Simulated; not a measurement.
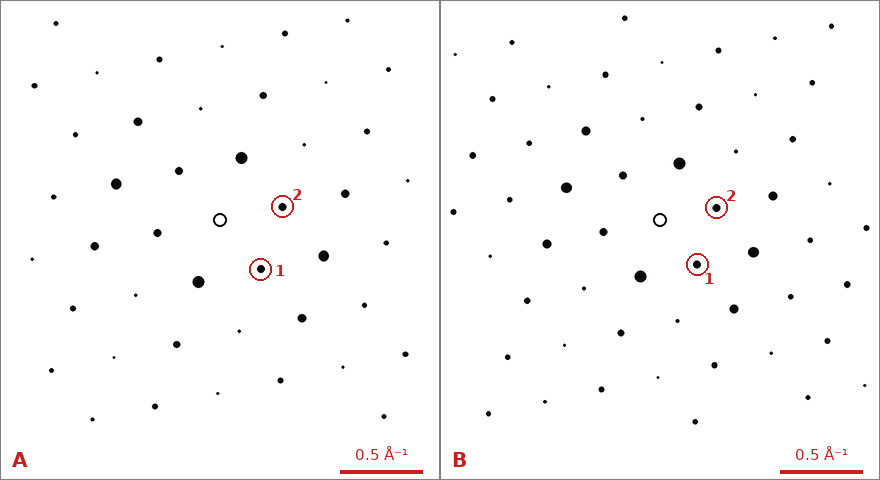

Kinematic electron diffraction patterns (300 kV, B = 0.5 Å², same scale) along [100] of the run's own cell, for the start and the end of one relaxation of CrPdO2 with DFT PBE, scalar-relativistic, plane waves, PAW. k mesh 12×12×12. The start is a generated model structure, and the relaxation ends in the nearest stationary point of its symmetry, not necessarily the ground state. Spot 1 is 0 0 -1 and spot 2 is 0 1 0 in both.

Start structure:

```yaml
crystal:
  lattice:
    - [1.64573, 0.95016, 6.21357]
    - [-1.64573, 0.95016, 6.21357]
    - [0.00000, -1.90032, 6.21357]
  atoms:
    - { symbol: Pd, position: [0.00000, 0.00000, 0.00000] }
    - { symbol: Cr, position: [0.50000, 0.50000, 0.50000] }
    - { symbol: O, position: [0.10660, 0.10660, 0.10660] }
    - { symbol: O, position: [0.89340, 0.89340, 0.89340] }
```

Question: Which pattern belongs to the start structure, and which to the relaxed one?

Answer: B is the start: its cell gives d(1) = 2.818 Å, d(2) = 2.818 Å and an angle of 62.2°. A is the relaxed structure, with d(1) = 2.548 Å (-9.6 %), d(2) = 2.548 Å (-9.6 %) and 61.9°.

Question: What did the relaxation do to the structure and the energy?

Answer: The volume changed by -20.8 % to 11.54 Å³ an atom; with the mean shift removed, the atoms moved by up to 0.10 Å relative to the cell; the space group stayed R-3m (No. 166); the free energy fell by 360 meV an atom. Relaxed cell: a = 6.277 Å, b = 6.277 Å, c = 6.277 Å, α = 27.38°, β = 27.38°, γ = 27.38°.

The PBE cell relaxation behind this (4 atoms in its input) took 2.5 min (wall time) on 2 threads of Arm Neoverse V2, with a peak memory of 0.72 GiB. Command: `dft run input.yaml --threads 2 --pin off --max-ram 2662MiB --backend cpu --events-out ev --progress --plain --runs-dir out`. The host was shared, so the time is rough. The program was a development build.
